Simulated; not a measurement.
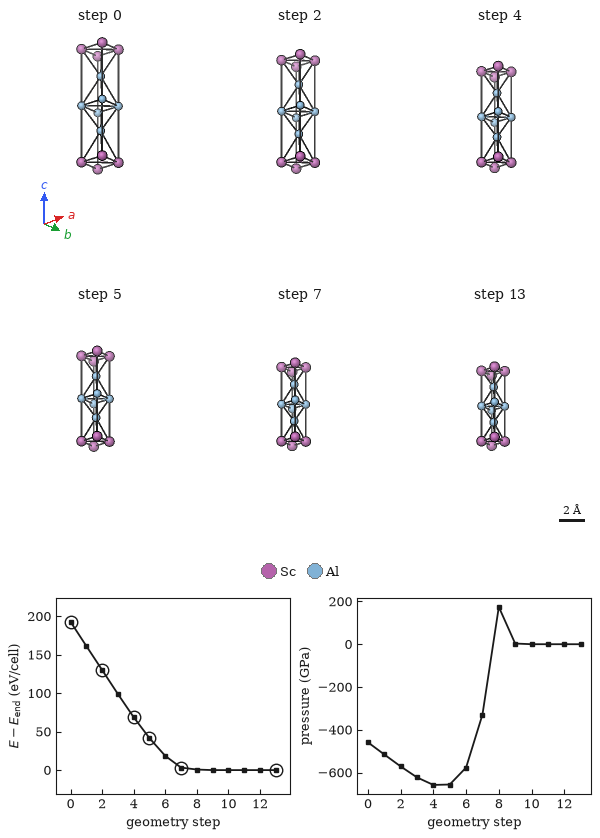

Frames of a relaxation of solid ScAl$_{3}$ (a generated structure, set up in P-6m2), marked on the history of the run. A ball-and-stick model of the cell of the calculation, seen from a free direction.

These are results of an electronic-structure code, DFT PBE, scalar-relativistic, plane waves, PAW; settings changed, not measurements.

The input:
```yaml
crystal:
  lattice:
    - [3.0112647783, 0.0, 0.0]
    - [-1.5056323891, 2.6078317955, 0.0]
    - [0.0, 0.0, 9.4220887973]
  atoms:
    - { symbol: Sc, position: [0.0, 0.0, 0.0] }
    - { symbol: Al, position: [0.0, 0.0, 0.5] }
    - { symbol: Al, position: [0.6666666667, 0.3333333333, 0.2588960098] }
    - { symbol: Al, position: [0.6666666667, 0.3333333333, 0.7411039902] }
basis:
  ecutwfc: 30
kpoints:
  mp_grid: { grid: [18, 18, 6] }
hamiltonian:
  xc: pbe
scf:
  occupations: { method: gaussian, width: 0.1 }
  max_iter: 80
output:
  forces: true
  eigenvalues: true
  stress: true
relax:
  adjacent_minimum: "off"
  f_tol: 0.01
  max_steps: 80
  cell: { stress_tol: 0.05 }
```

Run as
```bash
dft run input.yaml --threads 1 --pin off --max-ram 2560MiB --backend cpu --events-out ev --progress --plain --runs-dir out
```

Q: What happens along the run?

A: The relaxation's steps had converged, but the run as a whole did not end as converged. The input was poor on purpose: a cutoff far too low. The largest moves relative to the cell, 0.056 Å, are those of Al3 and Al4. Al3 goes along −c. Sc stays in place. Cell: a = b 3.011 → 1.892 Å (−37.2 %), c 9.422 → 5.857 Å (−37.8 %). Volume −75.4 %. Some distances before and after: Sc1–Sc1 5.216 → 3.278 Å, Sc1–Al3 4.247 → 2.628 Å, Sc1–Al3 (another image) 2.995 → 1.824 Å, Al2–Al2 3.011 → 1.892 Å. The space group stays P-6m2 (No. 187). Over 13 geometry steps the energy falls by 192.871 eV per cell of the calculation. The largest force component goes from 0.77 to under 0.0001 eV/Å. The pressure goes from −458.68 to 0.00 GPa. Cost: 25 s on 1 thread of Intel(R) Xeon(R) Platinum 8259CL CPU @ 2.50GHz (Skylake/Cascade Lake), on a shared host, peak memory 0.34 GiB. From step 0 to 2: volume −26.4 %, energy −62.666 eV per cell of the calculation. From step 2 to 4: volume −29.2 %, energy −61.443 eV per cell of the calculation. From step 4 to 5: volume −17.1 %, energy −27.184 eV per cell of the calculation. From step 5 to 7: Al atoms move most (0.02 Å), volume −34.3 %, energy −38.294 eV per cell of the calculation. From step 7 to 13: Al atoms move most (0.02 Å), volume −13.4 %, energy −3.285 eV per cell of the calculation.

```tsv
step	E − E(0), meV/atom	largest force component, eV/Å	pressure, GPa	volume, Å³/atom
0	0.00	0.7663	-458.68	18.498
1	-7875.34	0.8127	-515.63	15.905
2	-15666.49	0.9147	-571.41	13.607
3	-23485.40	1.1851	-622.82	11.511
4	-31027.14	1.8201	-658.01	9.630
5	-37823.02	2.5485	-656.08	7.985
6	-43595.12	3.2014	-576.76	6.513
7	-47396.45	2.9908	-329.28	5.244
8	-48035.76	7.5269	174.37	4.301
9	-48217.51	0.3054	3.25	4.536
10	-48217.67	0.0120	0.09	4.541
11	-48217.68	0.0041	0.03	4.541
12	-48217.68	0.0013	0.07	4.541
13	-48217.68	0.0000	0.00	4.541
```

Limits of the set-up: the cutoff lies below the recommended one.
